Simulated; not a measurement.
# MoSe2 sheet: single point, part 2 of 2

Aim: for MoSe2 sheet, 4 runs in a chain (single point).

DFT LDA, spin-orbit coupling, plane waves, PAW. The steps go on from the part before.

## (4) Single point

input.yaml

```yaml
crystal:
  lattice:
    - [3.3558, 0.0, 0.0]
    - [-1.6779, 2.906208, 0.0]
    - [0.0, 0.0, 19.34]
  atoms:
    - { symbol: Se, position: [0.666667, 0.333333, 0.414696] }
    - { symbol: Mo, position: [0.333333, 0.666667, 0.5] }
    - { symbol: Se, position: [0.666667, 0.333333, 0.585304] }
scf:
  occupations: { method: fixed }
  n_extra_bands: 6
output: {}
kpoints:
  mp_grid: { grid: [12, 12, 1] }
efield:
  axis: 3
  dipole_correction: true
hamiltonian:
  xc: lda
  pseudopotentials: { kind: paw_fr }
magnetization:
  noncollinear: true
  spin_orbit: true
```

Run with:

```bash
dft run input.yaml --threads 2 --pin off --max-ram 6144MiB --backend cpu --events-out ev --progress --plain --runs-dir out
```

The log of the run, cut to the lines that bear on the results:

```text
Warning: the atoms were moved onto the symmetric positions of the space group found under crystal.symmetry.tolerance 1.0e-5 (fractional; no operation is sought that the atoms, as they stand in a round, miss by more than twice it, and no atom is moved by as much as it), and the run uses [...]
Warning: RAYON_NUM_THREADS=2 ignored (pool sized by the plan → 2); use --threads N
scf.n_extra_bands = 6 over 46 filled bands (N_el = 46.0): the run solves 52 bands
[...]
Pseudopotentials: kind: paw_fr
Pseudopotential: Se, paw_fr, valence charge 16, recommended cutoff 420 eV (normal), Se.paw#standard-fr
Pseudopotential: Mo, paw_fr, valence charge 14, recommended cutoff 420 eV (normal), Mo.paw#standard-fr
Functional definition: SPW92
[...]
non-collinear run that drives no moment, with spin-orbit: no starting moment large enough to seed its density (crystal.atoms[].spin), no starting occupations that ask for one, no magnetisation constraint and no magnetic field, so the semilocal B_xc is pinned to zero
Crystal: 3 atoms, lattice volume = 188.616 Å³
[...]
Symmetry: 6 space group operations + 6 with time reversal
k-points: 19 of 144 (time reversal used)
Projection manifold: j_resolved (fully-relativistic pseudo-atomic orbitals)
[...]
SCF converged after 12 iterations
Stability not checked: this state was not tested for a lower state beside it, because the mixer in use, unlike msr1, does not test its closes by its own steps (another_mixer; see scf.mixing.algorithm and scf.lower_state_search)
Magnetization: |M| = 0.0000 μB,  M = (+0.0000, +0.0000, +0.0000) μB
Absolute magnetization: 0.0000 μB (∫|m|)
  site 0: m = (+0.0000, +0.0000, +0.0000) μB, |m| = 0.0000 μB  (R = 1.05 Å)
  site 1: m = (+0.0000, +0.0000, +0.0000) μB, |m| = 0.0000 μB  (R = 1.05 Å)
  site 2: m = (+0.0000, +0.0000, +0.0000) μB, |m| = 0.0000 μB  (R = 1.05 Å)
Free energy (F): -15612.758397 eV
[...]
E sigma→0 (E₀):  -15612.758397 eV
Fermi energy:    0.024992 eV
Dipole field:    D = -0.000000 V/Å  (p = -0.000000 e·Å, saw-weighted, corrected)
Work function:   Φ+ = 5.5566 eV   Φ− = 5.5566 eV
Levels:          The Fermi level and band energies are counted from a zero that moves with the ramp; work functions are not
[...]
--- Band table (eV; the first three rows and the last of 19) ---
[...]
```

It took 30 s on 2 threads of Arm Neoverse V2, shared host; peak memory 0.87 GiB.

## (5) Single point

input.yaml

```yaml
crystal:
  lattice:
    - [3.29, 0.0, 0.0]
    - [-1.645, 2.849224, 0.0]
    - [0.0, 0.0, 19.34]
  atoms:
    - { symbol: Se, position: [0.666667, 0.333333, 0.413532] }
    - { symbol: Mo, position: [0.333333, 0.666667, 0.5] }
    - { symbol: Se, position: [0.666667, 0.333333, 0.586468] }
scf:
  occupations: { method: fixed }
  n_extra_bands: 6
output:
  write_density: true
  write_potential: true
  elf: true
  volumetric_format: npy
kpoints:
  mp_grid: { grid: [12, 12, 1] }
efield:
  axis: 3
  dipole_correction: true
hamiltonian:
  xc: lda
  pseudopotentials: { kind: paw_fr }
magnetization:
  noncollinear: true
  spin_orbit: true
```

Run with:

```bash
dft run input.yaml --threads 2 --pin off --max-ram 6144MiB --backend cpu --events-out ev --progress --plain --runs-dir out
```

The log of the run:

```text
Warning: the atoms were moved onto the symmetric positions of the space group found under crystal.symmetry.tolerance 1.0e-5 (fractional; no operation is sought that the atoms, as they stand in a round, miss by more than twice it, and no atom is moved by as much as it), and the run uses the moved positions. Before a round's move an operation carried an atom to 4.39e-6 Å from where it should land, the largest such distance. Atom 0 (counting from 0) moved farthest, by 1.90e-6 Å; the longest move in fractions of the cell, of whichever atom, is 0.04 of the tolerance, in 1 round. To run the atoms as typed, lower crystal.symmetry.tolerance until the operations that they miss are no longer found, or set crystal.symmetry.detect: false (a key that needs symmetry detection or time reversal refuses this as the deck is read). The positions used, in the order of the run's atom list: position: [0.6666666666666667, 0.33333333333333337, 0.413532]; position: [0.3333333333333333, 0.6666666666666666, 0.5]; position: [0.6666666666666667, 0.33333333333333337, 0.586468]; The lattice was moved too: crystal.lattice keeps the space group found at crystal.symmetry.tolerance 1.0e-5 only nearly: the operation that it misses by the most changes a squared length by the fraction 2.56e-7. The run uses the lattice that is a stretch of the typed one, with no rotation, onto the one that keeps every operation to a double's rounding (on a very oblique basis the stretch itself rounds by more); the deck's lattice vector that moved farthest moved by 2.43e-7 Å. To run the lattice as typed, set crystal.symmetry.tolerance under 2.56e-7, the least fraction by which an operation that the lattice misses changes a squared length (the same key also sets how far an atom may lie from its image, so lowering it can lose operations that the atoms keep only within it), or set crystal.symmetry.detect: false, as for the atoms. crystal.lattice made exact, in Å and degrees: [[3.2900002433815514, 0.0, 0.0], [-1.6450001216907757, 2.8492237892254093, 0.0], [0.0, 0.0, 19.34]]. Pasted over the deck's crystal.lattice, beside positions in fractional coordinates, it runs the same cell (given as lengths and angles, that cell in the form's own orientation, a rigid turn of the misfit's size from the one run here, for which a checkpoint.post_process_only pass over this run's state can be refused: where this run relaxes nothing, give such a pass this deck's own crystal.lattice, as typed; behind a relaxation, as crystal.lattice, the state's own cell, identity.cell in its checkpoint.json), and a matrix so pasted ends this notice, except on a very skew basis of the lattice, where the rounding of the pasted numbers themselves can read as a misfit: the cell is then moved again, and that move is told again. The lattice as run is in this notice's lattice.as_run_ang field (Run.prep()["deck_notices"] in Python, the deck_notice line of an events file, deck_notices of dft run --dry-run=json, or deck_notices in record.json in the deck's checkpoint.write directory).
Warning: RAYON_NUM_THREADS=2 ignored (pool sized by the plan → 2); use --threads N
scf.n_extra_bands = 6 over 46 filled bands (N_el = 46.0): the run solves 52 bands
[... 7 set-up lines as earlier in the session ...]
non-collinear run that drives no moment, with spin-orbit: no starting moment large enough to seed its density (crystal.atoms[].spin), no starting occupations that ask for one, no magnetisation constraint and no magnetic field, so the semilocal B_xc is pinned to zero
Crystal: 3 atoms, lattice volume = 181.292 Å³
Basis set: ecut = 420 eV, 3629 PW (Γ)
Bands: 52, of which v1, the nominal top of the filled ones, is band 46 counted from 1 (45 counted from 0)
[... 1 set-up line as earlier in the session ...]
k-points: 19 of 144 (time reversal used)
Projection manifold: j_resolved (fully-relativistic pseudo-atomic orbitals)
[... 10 set-up lines as earlier in the session ...]
SCF iter   1: F=—  HF=-15613.993329 eV  |F-HF|=—  |Δ(HF+E_count)|=         —  Δρ=4.20e-2  dr2=4.65e0  dr2_m=0.00e0 (ungated)  ethr=3.10e-3  |M|=0.00e0 ∫|m|=0.00e0 μB  |m|>n=0.0e0 m-floor=0.0e0 τ_xc=0.0e0  β_m=0.30  p=0.000 e·Å  D=1.31e-13 V/Å  ΔV_dip=-0.00 eV  dr2_dipole=3.68e-9  V_vac-E_F(+/−)=6.00/6.00 eV  ⟨swp⟩=5.9  Hψ=4028  notcnv=0  defer=31
efield: sawtooth ramp at fractional position 0.9500 (placed from the atoms, in the widest stretch of the axis that holds none; the zero of the levels goes with the place), width 0.1000; the density the first Hamiltonian is built on has a dipole p = 0.000 e·Å; the dipole correction subtracts the counter field D = 1.31e-13 V/Å, which shifts the + side's vacuum level by -0.00 eV against the − side's; the planar-averaged density in the ramp window peaks in size at 1.8e-5 e/Å³
preconditioner: auto → none  [insulator: Δε(μ)=1.476 eV  Ē_g=8.044 eV  n_scr=12 (ndim 8)  ℏωp=11.7 eV  f_vac=0.643  ε∞_Penn≈3.1]
SCF iter   2: F=—  HF=-15613.359094 eV  |F-HF|=—  |Δ(HF+E_count)|=   6.34e-1  Δρ=2.21e-2  dr2=3.57e0  dr2_m=0.00e0 (ungated)  ethr=3.10e-3  |M|=0.00e0 ∫|m|=0.00e0 μB  |m|>n=0.0e0 m-floor=0.0e0 τ_xc=0.0e0  β_m=0.30  p=-0.000 e·Å  D=-2.57e-5 V/Å  ΔV_dip=0.00 eV  dr2_dipole=2.86e-7  V_vac-E_F(+/−)=7.15/7.15 eV  ⟨swp⟩=3.7  Hψ=1905  notcnv=0  defer=37  κ⁻¹=1.0e0(r=1)
SCF iter   3: F=—  HF=-15612.924147 eV  |F-HF|=—  |Δ(HF+E_count)|=   4.35e-1  Δρ=1.43e-2  dr2=3.88e-1  dr2_m=0.00e0 (ungated)  ethr=3.10e-3  |M|=0.00e0 ∫|m|=0.00e0 μB  |m|>n=0.0e0 m-floor=0.0e0 τ_xc=0.0e0  β_m=0.30  p=0.000 e·Å  D=9.75e-5 V/Å  ΔV_dip=-0.00 eV  dr2_dipole=4.05e-7  V_vac-E_F(+/−)=5.49/5.49 eV  ⟨swp⟩=2.9  Hψ=1462  notcnv=0  defer=35  κ⁻¹=2.6e-2(r=2)
SCF iter   4: F=—  HF=-15612.845393 eV  |F-HF|=—  |Δ(HF+E_count)|=   7.88e-2  Δρ=5.90e-3  dr2=3.22e-2  dr2_m=0.00e0 (ungated)  ethr=8.45e-4  |M|=0.00e0 ∫|m|=0.00e0 μB  |m|>n=0.0e0 m-floor=0.0e0 τ_xc=0.0e0  β_m=0.30  p=-0.000 e·Å  D=-1.95e-4 V/Å  ΔV_dip=0.00 eV  dr2_dipole=3.40e-6  V_vac-E_F(+/−)=5.50/5.49 eV  ⟨swp⟩=2.0  Hψ=1426  notcnv=0  defer=35  κ⁻¹=6.2e-4(r=3)
SCF iter   5: F=—  HF=-15612.837056 eV  |F-HF|=—  |Δ(HF+E_count)|=   8.34e-3  Δρ=1.35e-3  dr2=6.86e-3  dr2_m=0.00e0 (ungated)  ethr=7.00e-5  |M|=0.00e0 ∫|m|=0.00e0 μB  |m|>n=0.0e0 m-floor=0.0e0 τ_xc=0.0e0  β_m=0.30  p=0.002 e·Å  D=1.76e-3 V/Å  ΔV_dip=-0.03 eV  dr2_dipole=2.32e-4  V_vac-E_F(+/−)=5.42/5.45 eV  ⟨swp⟩=3.3  Hψ=1835  notcnv=0  defer=37  κ⁻¹=3.4e-5(r=4)
SCF iter   6: F=—  HF=-15612.836459 eV  |F-HF|=—  |Δ(HF+E_count)|=   5.97e-4  Δρ=8.77e-4  dr2=2.23e-3  dr2_m=0.00e0 (ungated)  ethr=1.49e-5  |M|=0.00e0 ∫|m|=0.00e0 μB  |m|>n=0.0e0 m-floor=0.0e0 τ_xc=0.0e0  β_m=0.30  p=-0.001 e·Å  D=-9.74e-4 V/Å  ΔV_dip=0.02 eV  dr2_dipole=6.81e-5  V_vac-E_F(+/−)=5.46/5.44 eV  ⟨swp⟩=2.4  Hψ=1187  notcnv=0  defer=38  κ⁻¹=4.5e-6(r=5)
SCF iter   7: F=—  HF=-15612.836328 eV  |F-HF|=—  |Δ(HF+E_count)|=   1.31e-4  Δρ=6.26e-4  dr2=1.46e-3  dr2_m=0.00e0 (ungated)  ethr=4.84e-6  |M|=0.00e0 ∫|m|=0.00e0 μB  |m|>n=0.0e0 m-floor=0.0e0 τ_xc=0.0e0  β_m=0.30  p=0.000 e·Å  D=1.18e-4 V/Å  ΔV_dip=-0.00 eV  dr2_dipole=1.40e-6  V_vac-E_F(+/−)=5.48/5.48 eV  ⟨swp⟩=2.4  Hψ=1361  notcnv=0  defer=38  κ⁻¹=3.0e-6(r=6)
SCF iter   8: F=—  HF=-15612.836149 eV  |F-HF|=—  |Δ(HF+E_count)|=   1.79e-4  Δρ=1.46e-4  dr2=7.95e-5  dr2_m=0.00e0 (ungated)  ethr=3.17e-6  |M|=0.00e0 ∫|m|=0.00e0 μB  |m|>n=0.0e0 m-floor=0.0e0 τ_xc=0.0e0  β_m=0.30  p=-0.000 e·Å  D=-2.48e-5 V/Å  ΔV_dip=0.00 eV  dr2_dipole=4.12e-8  V_vac-E_F(+/−)=5.46/5.46 eV  ⟨swp⟩=2.0  Hψ=1284  notcnv=0  defer=38  κ⁻¹=1.2e-7(r=7)
SCF iter   9: F=—  HF=-15612.836114 eV  |F-HF|=—  |Δ(HF+E_count)|=   3.42e-5  Δρ=1.04e-4  dr2=6.28e-5  dr2_m=0.00e0 (ungated)  ethr=1.73e-7  |M|=0.00e0 ∫|m|=0.00e0 μB  |m|>n=0.0e0 m-floor=0.0e0 τ_xc=0.0e0  β_m=0.30  p=0.000 e·Å  D=2.67e-5 V/Å  ΔV_dip=-0.00 eV  dr2_dipole=5.54e-8  V_vac-E_F(+/−)=5.47/5.47 eV  ⟨swp⟩=2.7  Hψ=1351  notcnv=0  defer=37  κ⁻¹=2.0e-8(r=8)
SCF iter  10: F=—  HF=-15612.836107 eV  |F-HF|=—  |Δ(HF+E_count)|=   7.18e-6  Δρ=3.48e-5  dr2=4.52e-6  dr2_m=0.00e0 (ungated)  ethr=1.37e-7  |M|=0.00e0 ∫|m|=0.00e0 μB  |m|>n=0.0e0 m-floor=0.0e0 τ_xc=0.0e0  β_m=0.30  p=0.000 e·Å  D=3.57e-7 V/Å  ΔV_dip=-0.00 eV  dr2_dipole=7.32e-11  V_vac-E_F(+/−)=5.46/5.46 eV  ⟨swp⟩=2.0  Hψ=1142  notcnv=0  defer=37  κ⁻¹=1.0e-8(r=8)
SCF iter  11: F=—  HF=-15612.836107 eV  |F-HF|=—  |Δ(HF+E_count)|=   6.32e-7  Δρ=4.50e-6  dr2=1.20e-7  dr2_m=0.00e0 (ungated)  ethr=9.82e-9  |M|=0.00e0 ∫|m|=0.00e0 μB  |m|>n=0.0e0 m-floor=0.0e0 τ_xc=0.0e0  β_m=0.30  p=0.000 e·Å  D=7.26e-7 V/Å  ΔV_dip=-0.00 eV  dr2_dipole=1.26e-10  V_vac-E_F(+/−)=5.46/5.46 eV  ⟨swp⟩=2.0  Hψ=1221  notcnv=0  defer=37  κ⁻¹=2.7e-8(r=8)
SCF iter  12: F=-15612.836106 eV  HF=-15612.836107 eV  |F-HF|=8.19e-9  |Δ(HF+E_count)|=   2.02e-8  Δρ=1.56e-6  dr2=9.11e-9  dr2_m=0.00e0 (ungated)  ethr=2.17e-10  |M|=0.00e0 ∫|m|=0.00e0 μB  |m|>n=0.0e0 m-floor=0.0e0 τ_xc=0.0e0  p=0.000 e·Å  D=1.00e-7 V/Å  ΔV_dip=-0.00 eV  dr2_dipole=1.63e-11  V_vac-E_F(+/−)=5.46/5.46 eV  ⟨swp⟩=10.9  Hψ=3644  notcnv=0
SCF 1 converged in 12 iterations: F = -15612.836106 eV  dr2 = 9.11e-9
WARN: The output density's exchange-correlation potential varies sharply where the density is thin. Do not read a vacuum level from v_tot or v_xc, or from such a field of the output density. On a cell that repeats whose density bears no net charge and no dipole along the vacuum's axis use v_es (v_loc + v_h of the components); under efield.dipole_correction with no amplitude use v_es + v_field, which holds any external_charges[].barrier, or the levels of the report's work_function block, which leave it out; under a non-zero efield.amplitude the vacuum is tilted and has no level; on a cell that repeats and bears such a dipole with no correction it is tilted too, and efield.dipole_correction with no amplitude gives each side of its ramp a level where efield: is served; in a cell that repeats whose density bears a net charge (total_charge, or a fill off its count) it is curved and has none; of a slab under crystal.periodic whose density bears no net charge use v_es, which has a level on each side, short of where the two are joined; of another it falls or rises all the way out and has none; of a slab beside external_charges read slab_vacuum_level instead, which it has where they leave it neutral. The grid or the basis barely resolves most such structure, and the values can differ between equally converged runs; as a rule a tighter scf.convergence.dr2_threshold does not remove it. Where the density itself ripples (under the LDA too) a higher basis.ecutwfc lessens it. The files hold the spikes' plane waves up to the density's cutoff. Files: v_tot_of_output_density and the like, and their columns of v_z.tsv (output.write_potential); v_xc_of_output_density and the like, and their columns of v_comp_z.tsv (output.write_potential_components). Measured: with its Gaussian average of σ = 0.25 Å subtracted twice, the exchange-correlation potential is over 0.1 eV at 147 of the grid points where the equally averaged density (valence and model cores) is under 1e-3 e/Å³, and 0.223 eV at the most among them, at an averaged density of 4.7e-5 e/Å³. The input density's (outcome.potential() and, of a run that writes arrays, v_tot and v_xc) is over 0.1 eV, so measured, at 147 points of its own thin density, 0.223 eV at the most. See output.write_potential in the manual, Limitations
SCF converged after 12 iterations
Stability not checked: this state was not tested for a lower state beside it, because the mixer in use, unlike msr1, does not test its closes by its own steps (another_mixer; see scf.mixing.algorithm and scf.lower_state_search)
Magnetization: |M| = 0.0000 μB,  M = (+0.0000, +0.0000, +0.0000) μB
Absolute magnetization: 0.0000 μB (∫|m|)
  site 0: m = (+0.0000, +0.0000, +0.0000) μB, |m| = 0.0000 μB  (R = 1.04 Å)
  site 1: m = (+0.0000, +0.0000, +0.0000) μB, |m| = 0.0000 μB  (R = 1.04 Å)
  site 2: m = (+0.0000, +0.0000, +0.0000) μB, |m| = 0.0000 μB  (R = 1.04 Å)
Free energy (F): -15612.836106 eV
Harris-Foulkes:  -15612.836107 eV  (|F-HF|=8.19e-9)
Internal energy: -15612.836106 eV  (E = F + TS)
E sigma→0 (E₀):  -15612.836106 eV
Fermi energy:    0.320914 eV
Dipole field:    D = -0.000006 V/Å  (p = -0.000006 e·Å, saw-weighted, corrected)
Work function:   Φ+ = 5.4628 eV   Φ− = 5.4627 eV
Levels:          The Fermi level and band energies are counted from a zero that moves with the ramp; work functions are not
--- Per-component energies (eV) ---
  E_band       = -1358.640161
  E_kinetic    = 680.480522
  E_local      = -41030.426106  (includes V_loc(G=0)·N_el)
  E_nonlocal   = -1029.643670
  E_hartree    = 20084.342039
  E_xc         = -390.143447
  E_vxc        = -426.343781  (∫ρ·V_xc dr)
  E_paw        = -6745.393419  (= ΣΔE_a)
  E_vpaw       = 278.619760  (= ΣTr[D̂ρ^β])
  E_aug_tail   = -0.001171  (compensation charges beyond the density's cutoff)
  E_efield     = 0.000000  (sawtooth field / dipole correction)
  E_vefield    = 0.000000  (∫n·V_field dr)
  E_ewald      = 12813.026380
  E_core_change = 4.922766  (= ΣΔE_core)
  E_smearing   = -0.000000  (= −TS)
  E_closure    = -0.000000  (closes the sum)
  Σ components = -15612.836106   (vs F -15612.836106, Δ=0.00e0)
--- Band table (eV; the first three rows and the last of 19) ---
  k-point 0: bands = ["-60.4231", "-60.4231", "-47.7960", "-47.7960", "-47.7958", "-47.7958", "-47.7595", "-47.7595", "-47.7593", "-47.7593", "-46.9073", "-46.9073", "-46.9069", "-46.9069", "-46.8769", "-46.8769", "-46.8761", "-46.8761", "-46.8601", "-46.8601", "-46.8592", "-46.8592", "-36.2660", "-36.2660", "-33.7926", "-33.7926", "-33.6490", "-33.6490", "-14.0545", "-14.0545", "-13.0546", "-13.0546", "-5.2259", "-5.2259", "-1.9399", "-1.9399", "-1.8835", "-1.8835", "-1.6324", "-1.6324", "-0.9964", "-0.9964", "-0.7904", "-0.7904", "-0.0817", "-0.0817", "2.9869", "2.9869", "3.2514", "3.2514", "3.2635", "3.2635"]
  k-point 1: bands = ["-60.4215", "-60.4215", "-47.7959", "-47.7959", "-47.7957", "-47.7957", "-47.7595", "-47.7595", "-47.7593", "-47.7593", "-46.9071", "-46.9071", "-46.9068", "-46.9068", "-46.8769", "-46.8769", "-46.8762", "-46.8762", "-46.8600", "-46.8600", "-46.8591", "-46.8591", "-36.2707", "-36.2707", "-33.7944", "-33.7944", "-33.6610", "-33.6610", "-13.9588", "-13.9588", "-13.0019", "-13.0019", "-5.1068", "-5.1068", "-2.1623", "-2.1623", "-1.9701", "-1.9701", "-1.7596", "-1.7596", "-1.0728", "-1.0728", "-0.7375", "-0.7375", "-0.1055", "-0.1055", "2.8070", "2.8070", "2.8947", "2.8947", "3.2339", "3.2339"]
  k-point 2: bands = ["-60.4171", "-60.4171", "-47.7956", "-47.7956", "-47.7955", "-47.7955", "-47.7596", "-47.7596", "-47.7591", "-47.7591", "-46.9066", "-46.9066", "-46.9064", "-46.9064", "-46.8769", "-46.8769", "-46.8763", "-46.8763", "-46.8599", "-46.8599", "-46.8588", "-46.8588", "-36.2838", "-36.2838", "-33.8011", "-33.8011", "-33.6915", "-33.6915", "-13.6847", "-13.6847", "-12.8513", "-12.8513", "-4.7893", "-4.7893", "-2.7599", "-2.7599", "-2.5027", "-2.5027", "-1.5201", "-1.5201", "-1.4260", "-1.4260", "-0.7851", "-0.7851", "-0.2540", "-0.2540", "2.2681", "2.2681", "2.5465", "2.5465", "2.8796", "2.8796"]
  k-point 18: bands = ["-60.3960", "-60.3960", "-47.7948", "-47.7940", "-47.7939", "-47.7937", "-47.7598", "-47.7593", "-47.7592", "-47.7581", "-46.9050", "-46.9043", "-46.9042", "-46.9041", "-46.8782", "-46.8771", "-46.8765", "-46.8759", "-46.8595", "-46.8591", "-46.8582", "-46.8574", "-36.3572", "-36.3393", "-33.8691", "-33.8320", "-33.8199", "-33.8073", "-12.0122", "-11.9665", "-11.9204", "-11.9176", "-4.9112", "-4.7841", "-4.4160", "-4.2477", "-3.8231", "-3.7347", "-3.1773", "-3.1316", "-2.8327", "-2.6345", "-1.9258", "-1.8987", "0.1345", "0.3209", "1.7426", "1.7643", "2.7563", "2.7713", "3.2705", "3.4160"]
```

Run time: 36 s. Hardware: 2 threads of Arm Neoverse V2, shared host; peak memory 0.94 GiB.

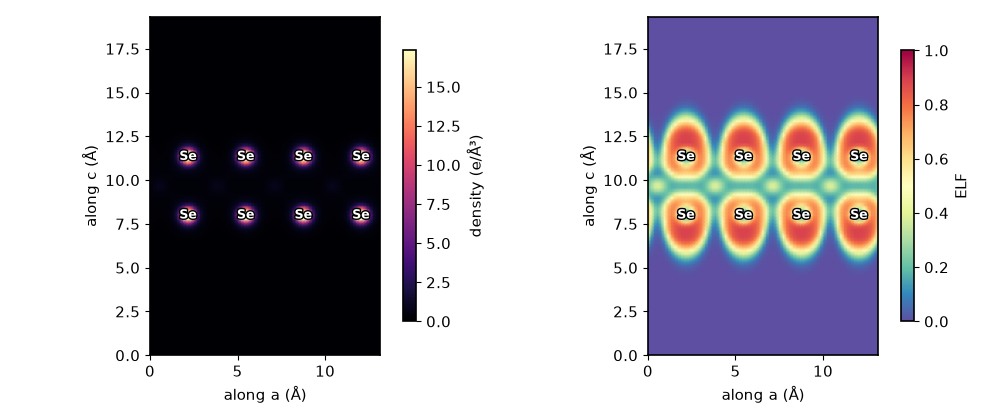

Density (left) and ELF (right) in a lattice plane of the grid's cell (edges 3.29 and 19.34 Å, at 0.333 of the third edge), which holds Se. Only atoms in the plane are labelled; the density scale stops at 17.33 e/Å³. Both are smooth fields of the valence electrons: close to the nuclei they are not physical.

The highest ELF values outside the cores: 0.89 beside Se, off the lines to its neighbours, 1.0 Å from Se; 0.79 on the Se–Mo line, 0.9 Å from Se.

## (6) Results

What follows sums up all 2 parts.

| step | energy above the lowest (eV) | gap on the mesh (eV) | time |
| --- | --- | --- | --- |
| 2 | 0.000 | 1.44 | 36 s |
| 3 | 0.046 | 1.32 | 29 s |
| 4 | 0.093 | 1.23 | 30 s |
| 5 | 0.015 | 1.42 | 36 s |

In words: The values hold for the settings typed; their convergence was not tested in this session.

The gaps are Kohn-Sham values of a semilocal functional, not quasiparticle or optical gaps. Such gaps usually fall short of the measured ones.
